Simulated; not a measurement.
# Dielectric response of ZnO (10-10) films, part 3 of 5

How well do thin wurtzite ZnO (10-10) films screen a perpendicular field?

Plane-wave DFT, PBE, built-in PAW (the session's first sound run).

So far. Step 8 (Relaxing in the field, 12 atoms, field -0.05 V/Å): The dipole is -0.0383 e·Å, and the gap on the mesh 1.011 eV. Step 9 (Response with the atoms relaxed, 12 atoms, units 3): The induced dipole is that of a conductor 8.18 Å thick.

## (10) Relaxation, 16 atoms, units 4

This step: plane-wave DFT, PBE, built-in PAW.

System of this step: ZnO (10-10), 4 units. The cell holds 16 atoms: 8 Zn and 8 O. Cell: a = 3.250 Å, b = 5.210 Å, c = 27.382 Å, α = 90.0°, β = 90.0°, γ = 90.0°. It derives from ZnO (wurtzite ZnO). Vacuum lies along c.

The next thickness, treated alike, so that differences show the interior and the faces cancel.

The input, input.yaml:

```yaml
crystal:
  lattice:
    - [3.25, 0.0, 0.0]
    - [0.0, 5.21, 0.0]
    - [0.0, 0.0, 27.3819418743]
  atoms:
    - { symbol: Zn, position: [0.0, 0.0, 0.3286837742] }
    - { symbol: O, position: [0.0, 0.382, 0.3286837742] }
    - { symbol: Zn, position: [0.5, 0.5, 0.3629470194] }
    - { symbol: O, position: [0.5, 0.882, 0.3629470194] }
    - { symbol: Zn, position: [0.5, 0.0, 0.4314735097] }
    - { symbol: O, position: [0.5, 0.382, 0.4314735097] }
    - { symbol: Zn, position: [0.0, 0.5, 0.4657367548] }
    - { symbol: O, position: [0.0, 0.882, 0.4657367548] }
    - { symbol: Zn, position: [0.0, 0.0, 0.5342632452] }
    - { symbol: O, position: [0.0, 0.382, 0.5342632452] }
    - { symbol: Zn, position: [0.5, 0.5, 0.5685264903] }
    - { symbol: O, position: [0.5, 0.882, 0.5685264903] }
    - { symbol: Zn, position: [0.5, 0.0, 0.6370529806] }
    - { symbol: O, position: [0.5, 0.382, 0.6370529806] }
    - { symbol: Zn, position: [0.0, 0.5, 0.6713162258] }
    - { symbol: O, position: [0.0, 0.882, 0.6713162258] }
kpoints:
  mp_grid: { grid: [8, 6, 1] }
hamiltonian:
  xc: pbe
scf:
  occupations: { method: fixed }
  convergence: { dr2_threshold: 1.0e-09 }
efield:
  axis: 3
  dipole_correction: true
  ramp_position: 0.97
  ramp_width: 0.06
relax:
  f_tol: 0.003
  max_steps: 100
output:
  write_potential: true
  write_density: true
  volumetric_format: npy
```

Started as:

```
$ dft run input.yaml --threads 8 --pin off --max-ram 12288MiB --backend cpu --events-out ev --progress --plain --runs-dir out
```

Numbers of over 12 decimals in the logs are rounded to 6 here.

Output:

```text
[...]
Crystal: 16 atoms, lattice volume = 463.645 Å³
Basis set: ecut = 420 eV, 9109 PW (Γ), exchange–correlation on 48×72×384 points (8 copies of the dense FFT grid, shifted against one another)
Bands: 88, of which v1, the nominal top of the filled ones, is band 72 counted from 1 (71 counted from 0)
Symmetry: 2 space group operations
[...]
- { symbol: Zn, position: [0.0, -0.00869697, 0.536654] }
    - { symbol: O, position: [0.0, 0.375199, 0.533477] }
    - { symbol: Zn, position: [0.5, 0.496760, 0.567338] }
    - { symbol: O, position: [0.5, 0.877099, 0.571693] }
    - { symbol: Zn, position: [0.5, -0.00455339, 0.644522] }
    - { symbol: O, position: [0.5, 0.376167, 0.638611] }
    - { symbol: Zn, position: [0.0, 0.533007, 0.662647] }
    - { symbol: O, position: [0.0, 0.883018, 0.676011] }
[key lines of the parts left out:]
SCF converged after 7 iterations
Free energy (F): -31092.845091 eV
Fermi energy:    -0.367009 eV
Dipole field:    D = -0.000000 V/Å  (p = -0.000000 e·Å, saw-weighted, corrected)
Work function:   Φ+ = 5.7873 eV   Φ− = 5.7873 eV
```

Wall time 72 s (8 threads of Arm Neoverse V2, shared host); peak memory 2 GiB; 9.4 min of CPU time.

Step by step:

| step | energy less that of the first step (eV) | largest force component (eV/Å) |
| --- | --- | --- |
| 1 | 0.0000 | 1.3637 |
| 2 | -0.3848 | 0.8731 |
| 3 | -0.6004 | 0.4604 |
| 4 | -0.5890 | 0.4184 |
| 5 | -0.6347 | 0.0658 |
| 6 | -0.6361 | 0.0184 |
| 7 | -0.6361 | 0.0029 |

Relaxation step 4 was tried and not accepted.

Forces are held to the 2 operations that the run works with; a distortion that breaks them can't arise in this run.

The atoms that moved most (Å):

| atom | dx | dy | dz | length |
| --- | --- | --- | --- | --- |
| Zn15 | 0.000 | 0.172 | -0.237 | 0.293 |
| Zn1 | 0.000 | 0.172 | 0.237 | 0.293 |
| Zn3 | 0.000 | -0.024 | -0.205 | 0.206 |
| Zn13 | 0.000 | -0.024 | 0.205 | 0.206 |
| O2 | 0.000 | 0.005 | -0.129 | 0.129 |
| O16 | 0.000 | 0.005 | 0.129 | 0.129 |
| O12 | 0.000 | -0.026 | 0.087 | 0.090 |
| O6 | 0.000 | -0.026 | -0.087 | 0.090 |

The relaxation took 7 steps and lowered the energy by 0.64 eV; the largest force on the free atoms ends at 0.0029 eV/Å.

The gap is 0.90 eV, with the valence edge 5.79 eV and the conduction edge 4.89 eV under the upper vacuum level.

## (11) The relaxed film, single point, 16 atoms, units 4

The next thickness, treated alike, so that differences show the interior and the faces cancel.

The input, input.yaml:

```yaml
crystal:
  lattice:
    - [3.25, 0.0, 0.0]
    - [0.0, 5.21, 0.0]
    - [0.0, 0.0, 27.3819418743]
  atoms:
    - { symbol: Zn, position: [0.0, 0.0330071338, 0.3373531895] }
    - { symbol: O, position: [0.0, 0.3830177896, 0.3239891819] }
    - { symbol: Zn, position: [0.5, 0.4954466144, 0.3554784297] }
    - { symbol: O, position: [0.5, 0.8761671669, 0.3613888613] }
    - { symbol: Zn, position: [0.5, -0.0032398673, 0.4326616899] }
    - { symbol: O, position: [0.5, 0.3770990111, 0.4283073503] }
    - { symbol: Zn, position: [0.0, 0.4913030307, 0.4633456735] }
    - { symbol: O, position: [0.0, 0.87519913, 0.4665233772] }
    - { symbol: Zn, position: [0.0, -0.0086969705, 0.536654327] }
    - { symbol: O, position: [0.0, 0.3751991291, 0.5334766234] }
    - { symbol: Zn, position: [0.5, 0.496760132, 0.5673383105] }
    - { symbol: O, position: [0.5, 0.8770990102, 0.5716926504] }
    - { symbol: Zn, position: [0.5, -0.0045533884, 0.6445215698] }
    - { symbol: O, position: [0.5, 0.3761671635, 0.6386111388] }
    - { symbol: Zn, position: [0.0, 0.5330071305, 0.6626468099] }
    - { symbol: O, position: [0.0, 0.8830177845, 0.6760108168] }
kpoints:
  mp_grid: { grid: [8, 6, 1] }
hamiltonian:
  xc: pbe
scf:
  occupations: { method: fixed }
  convergence: { dr2_threshold: 1.0e-09 }
efield:
  axis: 3
  dipole_correction: true
  ramp_position: 0.97
  ramp_width: 0.06
output:
  eigenvalues: true
  write_potential: true
  write_density: true
  volumetric_format: npy
  elf: true
```

Output:

```text
[...]
Crystal: 16 atoms, lattice volume = 463.645 Å³
Basis set: ecut = 420 eV, 9109 PW (Γ)
Bands: 88, of which v1, the nominal top of the filled ones, is band 72 counted from 1 (71 counted from 0)
Symmetry: 2 space group operations
k-points: 20 of 48 (time reversal used)
[...]
k-point 1: bands = [... 68 lower, -0.8019, -0.7644, -0.4812, -0.4315, 1.0192, 1.6856, 2.6793, 3.7239, ... 12 higher]
  k-point 2: bands = [... 68 lower, -0.7997, -0.7683, -0.6415, -0.5907, 1.9266, 2.3909, 3.1325, 3.8138, ... 12 higher]
  k-point 19: bands = [... 68 lower, -1.8329, -1.8329, -1.3984, -1.3984, 4.7058, 4.7058, 5.2817, 5.2817, ... 12 higher]
[key lines of the parts left out:]
SCF converged after 11 iterations
Free energy (F): -31092.845610 eV
Fermi energy:    -0.366894 eV
Dipole field:    D = 0.000000 V/Å  (p = 0.000000 e·Å, saw-weighted, corrected)
Work function:   Φ+ = 5.7871 eV   Φ− = 5.7871 eV
```

Wall time 16 s (8 threads); peak memory 2.1 GiB; 2.1 min of CPU time.

The gap is 0.90 eV, with the valence edge 5.79 eV and the conduction edge 4.89 eV under the upper vacuum level.

## (12) Single point, 16 atoms, units 4, field 0.1 V/Å

Edit input.yaml of step 11 so:

```diff
@@ -28,3 +28,3 @@
   occupations: { method: fixed }
-  convergence: { dr2_threshold: 1.0e-09 }
+  convergence: { dr2_threshold: 1.0e-10 }
 efield:
@@ -34,4 +34,4 @@
   ramp_width: 0.06
+  amplitude: 0.1
 output:
-  eigenvalues: true
   write_potential: true
@@ -39,2 +39 @@
   volumetric_format: npy
-  elf: true
```

Output:

```text
[...]
Crystal: 16 atoms, lattice volume = 463.645 Å³
Basis set: ecut = 420 eV, 9109 PW (Γ)
Bands: 88, of which v1, the nominal top of the filled ones, is band 72 counted from 1 (71 counted from 0)
Symmetry: 2 space group operations
k-points: 20 of 48 (time reversal used)
[...]
k-point 0: bands = [... 68 lower, -0.7861, -0.6620, -0.4697, -0.3082, 0.5257, 1.3852, 2.5183, 3.6776, ... 12 higher]
  k-point 1: bands = [... 68 lower, -0.8083, -0.7246, -0.5365, -0.3746, 1.0129, 1.6871, 2.6783, 3.7215, ... 12 higher]
  k-point 2: bands = [... 68 lower, -0.8521, -0.7121, -0.6962, -0.5344, 1.9166, 2.3938, 3.1317, 3.8119, ... 12 higher]
  k-point 19: bands = [... 68 lower, -1.8404, -1.7861, -1.4903, -1.3071, 4.6243, 4.7809, 5.2519, 5.2994, ... 12 higher]
[key lines of the parts left out:]
SCF converged after 16 iterations
Free energy (F): -31092.849958 eV
Fermi energy:    -0.308214 eV
Dipole field:    D = 0.033942 V/Å  (p = 0.086968 e·Å, saw-weighted, corrected)
```

It took 19 s on 8 threads; peak memory 2.1 GiB; 2.5 min of CPU time.

The dipole is 0.0870 e·Å, and the gap on the mesh 0.834 eV.

## (13) Single point, 16 atoms, units 4, field -0.1 V/Å

Edit input.yaml of step 12 so:

```diff
@@ -34,3 +34,3 @@
   ramp_width: 0.06
-  amplitude: 0.1
+  amplitude: -0.1
 output:
```

Output:

```text
[...]
Crystal: 16 atoms, lattice volume = 463.645 Å³
Basis set: ecut = 420 eV, 9109 PW (Γ)
Bands: 88, of which v1, the nominal top of the filled ones, is band 72 counted from 1 (71 counted from 0)
Symmetry: 2 space group operations
k-points: 20 of 48 (time reversal used)
[...]
k-point 0: bands = [... 68 lower, -0.7861, -0.6620, -0.4697, -0.3082, 0.5257, 1.3852, 2.5183, 3.6776, ... 12 higher]
  k-point 1: bands = [... 68 lower, -0.8083, -0.7246, -0.5365, -0.3746, 1.0129, 1.6871, 2.6783, 3.7215, ... 12 higher]
  k-point 2: bands = [... 68 lower, -0.8521, -0.7121, -0.6962, -0.5344, 1.9166, 2.3938, 3.1317, 3.8119, ... 12 higher]
  k-point 19: bands = [... 68 lower, -1.8404, -1.7861, -1.4903, -1.3071, 4.6243, 4.7809, 5.2519, 5.2994, ... 12 higher]
[key lines of the parts left out:]
SCF converged after 16 iterations
Free energy (F): -31092.849958 eV
Fermi energy:    -0.308214 eV
Dipole field:    D = -0.033942 V/Å  (p = -0.086968 e·Å, saw-weighted, corrected)
```

The job ended after 19 s (8 threads; peak memory 2.1 GiB).

The dipole is -0.0870 e·Å, and the gap on the mesh 0.834 eV.

## (14) Response with the atoms held, 16 atoms, units 4

This step: plane-wave DFT, PBE, built-in PAW; response to a field along the normal, atoms held.

Local field over the applied field, running mean. From the potentials at -0.1 and 0.1 V/Å; running mean over 2.815 Å, taken twice. Table of local field over applied field by z:

| z (Å) | local field over applied field |
| --- | --- |
| 4 | 0.999 |
| 6 | 0.946 |
| 8 | 0.582 |
| 10 | 0.232 |
| 12 | 0.196 |
| 14 | 0.196 |
| 16 | 0.195 |
| 18 | 0.297 |
| 20 | 0.729 |
| 22 | 0.982 |

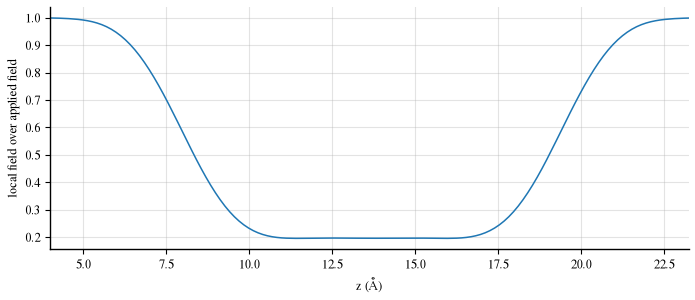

Local field over applied field against z.

The induced dipole is that of a conductor 9.29 Å thick.

## (15) Relaxation, 24 atoms, units 6

This step: plane-wave DFT, PBE, built-in PAW.

System of this step: ZnO (10-10), 6 units. The cell holds 24 atoms: 12 Zn and 12 O. Its edges and angles: a = 3.250 Å, b = 5.210 Å, c = 33.011 Å, α = 90.0°, β = 90.0°, γ = 90.0°. It derives from ZnO (wurtzite ZnO). Vacuum lies along c.

The next thickness, treated alike, so that differences show the interior and the faces cancel.

The input, input.yaml:

```yaml
crystal:
  lattice:
    - [3.25, 0.0, 0.0]
    - [0.0, 5.21, 0.0]
    - [0.0, 0.0, 33.0111069989]
  atoms:
    - { symbol: Zn, position: [0.0, 0.0, 0.2726355102] }
    - { symbol: O, position: [0.0, 0.382, 0.2726355102] }
    - { symbol: Zn, position: [0.5, 0.5, 0.3010560715] }
    - { symbol: O, position: [0.5, 0.882, 0.3010560715] }
    - { symbol: Zn, position: [0.5, 0.0, 0.3578971939] }
    - { symbol: O, position: [0.5, 0.382, 0.3578971939] }
    - { symbol: Zn, position: [0.0, 0.5, 0.3863177551] }
    - { symbol: O, position: [0.0, 0.882, 0.3863177551] }
    - { symbol: Zn, position: [0.0, 0.0, 0.4431588776] }
    - { symbol: O, position: [0.0, 0.382, 0.4431588776] }
    - { symbol: Zn, position: [0.5, 0.5, 0.4715794388] }
    - { symbol: O, position: [0.5, 0.882, 0.4715794388] }
    - { symbol: Zn, position: [0.5, 0.0, 0.5284205612] }
    - { symbol: O, position: [0.5, 0.382, 0.5284205612] }
    - { symbol: Zn, position: [0.0, 0.5, 0.5568411224] }
    - { symbol: O, position: [0.0, 0.882, 0.5568411224] }
    - { symbol: Zn, position: [0.0, 0.0, 0.6136822449] }
    - { symbol: O, position: [0.0, 0.382, 0.6136822449] }
    - { symbol: Zn, position: [0.5, 0.5, 0.6421028061] }
    - { symbol: O, position: [0.5, 0.882, 0.6421028061] }
    - { symbol: Zn, position: [0.5, 0.0, 0.6989439285] }
    - { symbol: O, position: [0.5, 0.382, 0.6989439285] }
    - { symbol: Zn, position: [0.0, 0.5, 0.7273644898] }
    - { symbol: O, position: [0.0, 0.882, 0.7273644898] }
kpoints:
  mp_grid: { grid: [8, 6, 1] }
hamiltonian:
  xc: pbe
scf:
  occupations: { method: fixed }
  convergence: { dr2_threshold: 1.0e-09 }
efield:
  axis: 3
  dipole_correction: true
  ramp_position: 0.97
  ramp_width: 0.06
relax:
  f_tol: 0.003
  max_steps: 100
output:
  write_potential: true
  write_density: true
  volumetric_format: npy
```

Output:

```text
[...]
Crystal: 24 atoms, lattice volume = 558.961 Å³
Basis set: ecut = 420 eV, 10977 PW (Γ), exchange–correlation on 48×72×450 points (8 copies of the dense FFT grid, shifted against one another)
Bands: 132, of which v1, the nominal top of the filled ones, is band 108 counted from 1 (107 counted from 0)
Symmetry: 2 space group operations
[...]
- { symbol: Zn, position: [0.0, -0.00733729, 0.616986] }
    - { symbol: O, position: [0.0, 0.377403, 0.615257] }
    - { symbol: Zn, position: [0.5, 0.499431, 0.643384] }
    - { symbol: O, position: [0.5, 0.879789, 0.646407] }
    - { symbol: Zn, position: [0.5, -0.00274404, 0.706774] }
    - { symbol: O, position: [0.5, 0.378366, 0.702350] }
    - { symbol: Zn, position: [0.0, 0.535041, 0.722324] }
    - { symbol: O, position: [0.0, 0.885494, 0.733033] }
[key lines of the parts left out:]
SCF converged after 7 iterations
Free energy (F): -46640.206766 eV
Fermi energy:    0.953977 eV
Dipole field:    D = 0.000000 V/Å  (p = 0.000000 e·Å, saw-weighted, corrected)
Work function:   Φ+ = 5.7895 eV   Φ− = 5.7896 eV
```

Run time: 3.2 min. Hardware: 8 threads; peak memory 3.3 GiB; 25 min of CPU time.

The steps of the relaxation:

| step | energy less that of the first step (eV) | largest force component (eV/Å) |
| --- | --- | --- |
| 1 | 0.0000 | 1.3674 |
| 2 | -0.4065 | 0.8754 |
| 3 | -0.6290 | 0.4544 |
| 4 | -0.6075 | 0.4578 |
| 5 | -0.6605 | 0.0545 |
| 6 | -0.6615 | 0.0098 |
| 7 | -0.6615 | 0.0059 |
| 8 | -0.6615 | 0.0011 |

Relaxation step 4 was tried and not accepted.

Forces are held to the 2 operations that the run works with; a distortion that breaks them can't arise in this run.

The atoms that moved most (Å):

| atom | dx | dy | dz | length |
| --- | --- | --- | --- | --- |
| Zn3 | 0.000 | -0.014 | -0.258 | 0.259 |
| Zn21 | 0.000 | -0.014 | 0.258 | 0.259 |
| Zn23 | 0.000 | 0.183 | -0.166 | 0.247 |
| Zn1 | 0.000 | 0.183 | 0.166 | 0.247 |
| O2 | 0.000 | 0.018 | -0.187 | 0.188 |
| O24 | 0.000 | 0.018 | 0.187 | 0.188 |
| O6 | 0.000 | -0.012 | -0.142 | 0.143 |
| O20 | 0.000 | -0.012 | 0.142 | 0.143 |

Running mean over 2.815 Å of the planar mean; the ramp of the sawtooth is left out. Table of electron's electrostatic potential energy less the highest filled level by z:

| z (Å) | electron's electrostatic potential energy less the highest filled level (eV) |
| --- | --- |
| 4 | 5.79 |
| 6 | 5.77 |
| 8 | 1.12 |
| 10 | -3.85 |
| 12 | -3.55 |
| 14 | -3.39 |
| 16 | -3.41 |
| 18 | -3.58 |
| 20 | -3.50 |
| 22 | -3.55 |
| 24 | -3.08 |
| 26 | 5.21 |
| 28 | 5.79 |

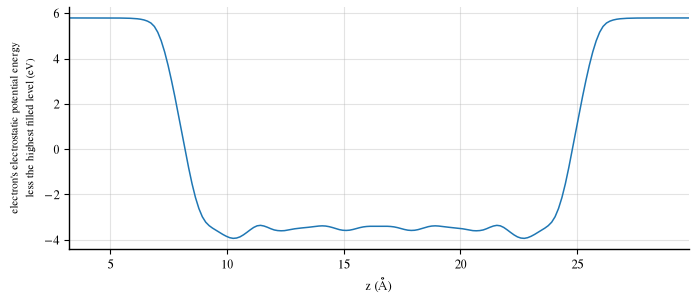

Electron's electrostatic potential energy less the highest filled level, plotted against z.

The relaxation took 8 steps and lowered the energy by 0.66 eV; the largest force on the free atoms ends at 0.0011 eV/Å.

The gap is 0.78 eV, with the valence edge 5.79 eV and the conduction edge 5.01 eV under the upper vacuum level.

## (16) The series together

Times are for 8 threads of Arm Neoverse V2, shared host. Results by setting:

| no. | units | gap by band count (eV) | ionisation energy, upper face (eV) | electron affinity, upper face (eV) | time | memory (GiB) |
| --- | --- | --- | --- | --- | --- | --- |
| 1 | 3 | 1.012 | 5.796 | 4.784 | 49 s | 1.5 |
| 2 | 4 | 0.8968 | 5.787 | 4.890 | 72 s | 2.0 |
| 3 | 6 | 0.7765 | 5.790 | 5.013 | 3.2 min | 3.3 |

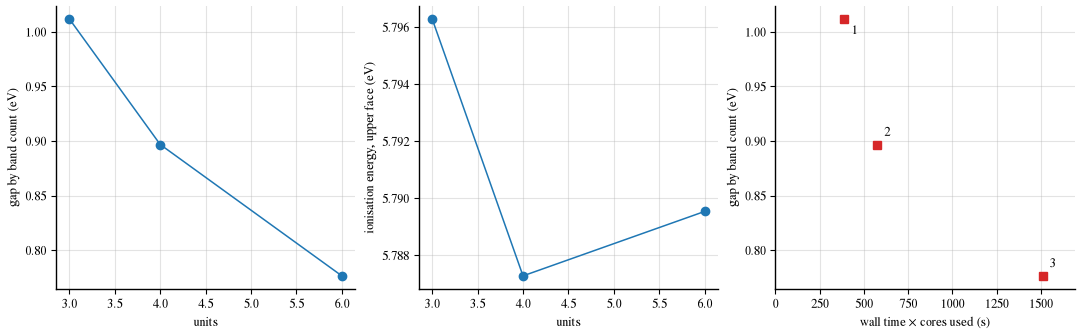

The series as plots; the last panel sets the first result against cost, with the runs numbered as in the table.

The valence density, planar mean (3) oscillates, so the rows of the table below give means over windows of 2.18 Å about each position, cut where the curve ends. Its maxima inside the range that stand out by 2 % of the span (Å: e/Å³): 9.7: 1.58, 11.9: 1.40, 12.7: 1.40, 14.9: 1.58. Its minima: 10.8: 0.143, 12.3: 0.922, 13.8: 0.143.

The runs together. Valence density, planar mean against z; means over each step:

| z (Å) | 3 (e/Å³) | 4 (e/Å³) | 6 (e/Å³) |
| --- | --- | --- | --- |
| 5.45 | 7.8e-5 | 8.7e-5 | 1.1e-4 |
| 7.63 | 0.0861 | 0.0949 | 0.113 |
| 9.81 | 0.893 | 0.888 | 0.874 |
| 11.99 | 0.888 | 0.890 | 0.900 |
| 14.17 | 0.701 | 0.629 | 0.628 |
| 16.35 | 0.357 | 0.606 | 0.654 |
| 18.53 | 4.7e-4 | 0.793 | 0.754 |
| 20.71 | 0 | 0.00396 | 0.911 |
| 22.89 | 0 | 5.3e-6 | 0.771 |

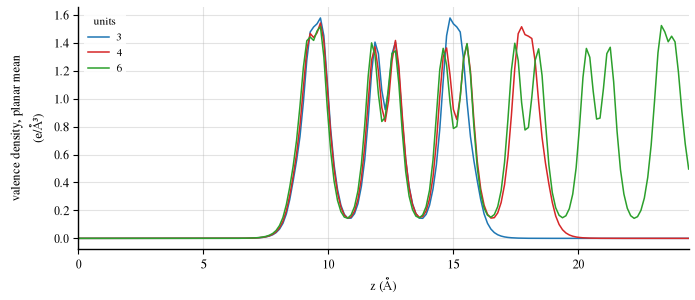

Valence density, planar mean against z.

(Part 3 of 5 ends here.)

[Logs are printed without paths, hosts, clocks, repeated set-up lines and the standing remarks that a program may print on its own settings, such as how far it seeks lower states.]

[Hosts, paths, dates, database ids (printed as entryN), source tags and the programs' standing remarks are cut or masked in the printed files.]

[Maps of the electrostatic potential energy from the program leave out the sawtooth potential of an applied field or a dipole correction, so their vacuum need not be flat; planar profiles and work functions include it.]
